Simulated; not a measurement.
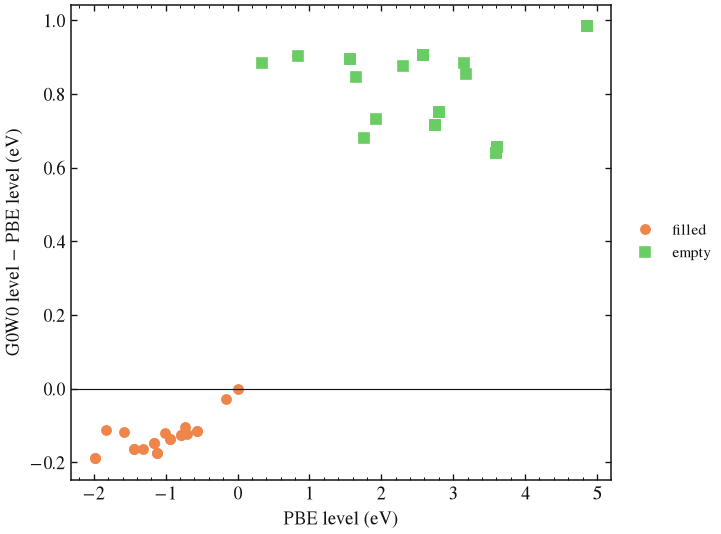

Change of each level from PBE to G0W0 against its PBE energy, both sets counted from their own valence top.

System: ZnSe, space group P6_3/mmc, 4 atoms in the cell, relaxed with r2SCAN; a = 4.151 Å, c = 6.175 Å (hexagonal axes). Starting point: PBE, built-in PAW set, no spin polarisation, no spin-orbit coupling, 6×6×2 k mesh, 420 eV cutoff, fixed occupations. Many-body step: G0W0 with empty bands 149, screening cutoff 80 eV and frequency treatment contour deformation.

### By how much does the gap open?

Over the k points that were corrected, the smallest gap goes from 0.34 eV in PBE (direct at Γ) to 1.22 eV in G0W0 (direct at Γ), a change of +0.88 eV.

### Is the correction a rigid shift of the empty levels?

Counted from the valence top, the lowest empty level moves by +0.88 eV at Γ, +0.89 eV at A and +0.68 eV at M; over the 11 points that were corrected the shifts run from +0.64 to +0.98 eV: a spread of 0.34 eV on a mean of 0.79 eV, so one scissor shift doesn't describe this level. Only two empty levels a point were corrected, so a higher one could drop under them. The top filled level also moves against the valence top, by −0.19 eV at K.

### What are the quasiparticle weights at the band edges?

The quasiparticle weight (renormalisation factor) lies between 0.71 and 0.77 for the top filled and first empty levels.

```
k point  PBE direct gap (eV)  G0W0 direct gap (eV)
      Γ                 0.34                  1.22
      A                 2.69                  3.76
      M                 3.07                  3.91
```

The k mesh is coarse (spacing up to 0.51 Å⁻¹), so the values aren't converged. The filled d shell of Zn makes such GW gaps lie low. The GW screening of so narrow a gap isn't settled on this k mesh. Spin-orbit coupling is left out, which matters for Se. The usual form of ZnSe is zincblende. Bands, cutoffs and mesh are finite, so these values aren't at the basis limit.

Timing: the run behind this (4 atoms in its input) took 80 s of wall time on 2 threads of Arm Neoverse V1, with a peak memory of 0.47 GiB. Launch command: `dft run input.yaml --threads 2 --pin off --max-ram 3686MiB --backend cpu --events-out ev --progress --plain --runs-dir out`. The host was shared, so the time is rough. The program was a development build.
